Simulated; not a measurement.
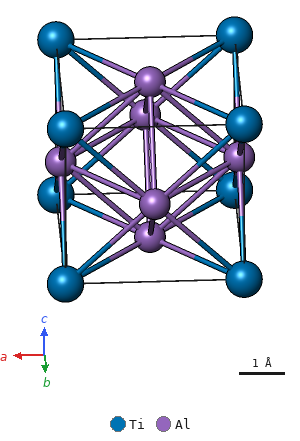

Normal modes of crystalline TiAl₃ (a generated structure), space group Pm-3m (No. 221), at the zone centre. A ball-and-stick model of the cell of the calculation, seen from a free direction.

The calculation used DFT PBE, scalar-relativistic, plane waves, PAW.

The input:
```yaml
crystal:
  lattice:
    - [3.9823716945, 0.0, 0.0]
    - [0.0, 3.9823716945, 0.0]
    - [0.0, 0.0, 3.9823716945]
  atoms:
    - { symbol: Ti, position: [0.0, 0.0, 0.0] }
    - { symbol: Al, position: [0.5, 0.0, 0.5] }
    - { symbol: Al, position: [0.0, 0.5, 0.5] }
    - { symbol: Al, position: [0.5, 0.5, 0.0] }
basis:
  ecutwfc: 420
kpoints:
  mp_grid: { grid: [12, 12, 12] }
hamiltonian:
  xc: pbe
scf:
  occupations: { method: fermi_dirac, width: 0.15 }
output:
  eigenvalues: true
phonons:
  method: dfpt
  eigenvectors: true
  qmesh: [2, 2, 2]
  temperatures: { t_max: 1000, t_step: 100 }
  qpath:
    path:
      - [[0.0, 0.0, 0.0], [0.0, 0.5, 0.0], [0.5, 0.5, 0.0], [0.0, 0.0, 0.0], [0.5, 0.5, 0.5], [0.0, 0.5, 0.0]]
      - [[0.5, 0.5, 0.5], [0.5, 0.5, 0.0]]
    npoints: 8
```

Run as
```bash
dft run input.yaml --threads 1 --pin off --max-ram 2560MiB --backend cpu --events-out ev --progress --plain --runs-dir out
```

The frequencies depend somewhat on the k-mesh and the smearing.

Which optical modes does it have, at what frequencies, and is it stable there?

The calculation's cell holds 4 atoms, so there are 9 optical modes, in 3 levels. The optical modes span 2T₁u + T₂u. No level is unstable.

| level | symmetry | frequency (cm⁻¹) | activity |
| --- | --- | --- | --- |
| 1 | T₁u | 252 | infrared-active |
| 2 | T₂u | 271 | silent |
| 3 | T₁u | 341 | infrared-active |

The crystal is a metal, so free carriers screen the infrared response.

The displacement patterns (one member of each degenerate set):

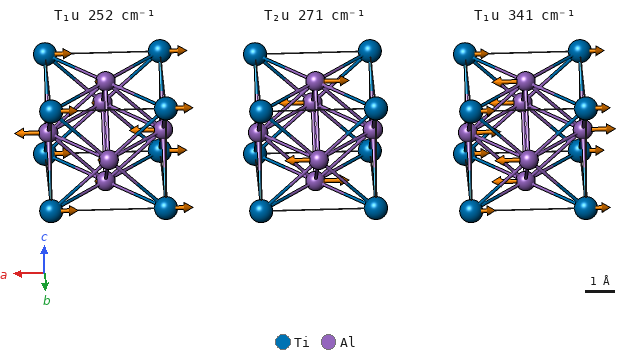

Time and hardware: the PBE phonon run behind this took 3.9 min (wall time) on one thread of AMD EPYC 9R45 (Zen 5), with a peak memory of 1.1 GiB. The host was shared, and the program was a development build.
